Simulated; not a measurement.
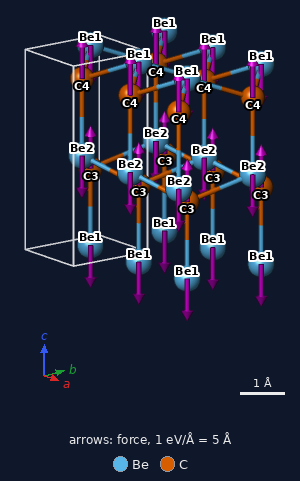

Starting geometry of solid BeC (a generated structure, set up in P6_3mc) (coarse preliminary run) with the computed forces as purple arrows. A ball-and-stick model of the cell of the calculation, repeated 3 × 2 × 1 with one cell outlined, seen slightly off an axis.

These are results of DFT PBE, scalar-relativistic, plane waves, PAW, not measurements.

Input
```yaml
crystal:
  lattice:
    - [2.83770025, 0.0, 0.0]
    - [-1.41885012, 2.4575205, 0.0]
    - [0.0, 0.0, 4.65693065]
  atoms:
    - { symbol: Be, position: [0.33333333, 0.66666667, 0.0] }
    - { symbol: Be, position: [0.66666667, 0.33333333, 0.5] }
    - { symbol: C, position: [0.33333333, 0.66666667, 0.38499999] }
    - { symbol: C, position: [0.66666667, 0.33333333, 0.88499999] }
basis:
  ecutwfc: 420
kpoints:
  mp_grid: { grid: [9, 9, 4] }
hamiltonian:
  xc: pbe
scf:
  occupations: { method: gaussian, width: 0.1 }
  lower_state_search: "off"
output:
  forces: true
  stress: true
  eigenvalues: true
relax:
  adjacent_minimum: "off"
  f_tol: 0.04
  max_steps: 70
  cell: { stress_tol: 0.4 }
```

Command:
```bash
dft run input.yaml --threads 1 --pin off --max-ram 2048MiB --backend cpu --events-out ev --progress --plain --runs-dir out
```

**Is this structure relaxed? If not, where do the atoms go?**

It isn't relaxed: the largest force vector, on C atoms, is 0.20 eV/Å. The atoms end up moving mostly along the starting forces (cosine between the two patterns 1.00). The largest moves relative to the cell, 0.21 Å, are those of Be1, Be2, C3 and C4. Be1 goes along −c. By element the largest moves are Be 0.21 Å, C 0.21 Å. Cell: a = b 2.838 → 3.179 Å (+12.0 %), c 4.657 → 3.715 Å (−20.2 %). Volume +0.1 %. Some distances before and after: Be1–C3 2.864 → 1.858 Å, Be1–C4 1.724 → 1.835 Å, Be1–C3 (another image) 1.793 → 1.858 Å. New near contacts form: Be1–C3 (2.86 → 1.86 Å), Be2–C4 (2.86 → 1.86 Å). Among the angles between lasting bonds that change: C3–Be1–C4 108.1° → 90.0°, Be1–C3–Be2 108.1° → 90.0°, C4–Be1–C4 110.8° → 120.0°. The space group (tolerance 0.01 Å) goes from P6_3mc (No. 186) to P6_3/mmc (No. 194). Over 8 accepted moves (10 points after the start) the energy falls by 1.687 eV per cell of the calculation. The largest force component goes from 0.2 to 0.00086 eV/Å. Pressure: 17.81 GPa at the start and 0.08 GPa at the end. At 2 points the geometry stayed and the basis and grid were re-selected for the new cell (energy shift of 32.1 meV per cell of the calculation at most each time). Cost: 18 s on 1 thread of Intel(R) Xeon(R) Platinum 8259CL CPU @ 2.50GHz (Skylake/Cascade Lake), with other jobs on the host, peak memory 0.36 GiB.
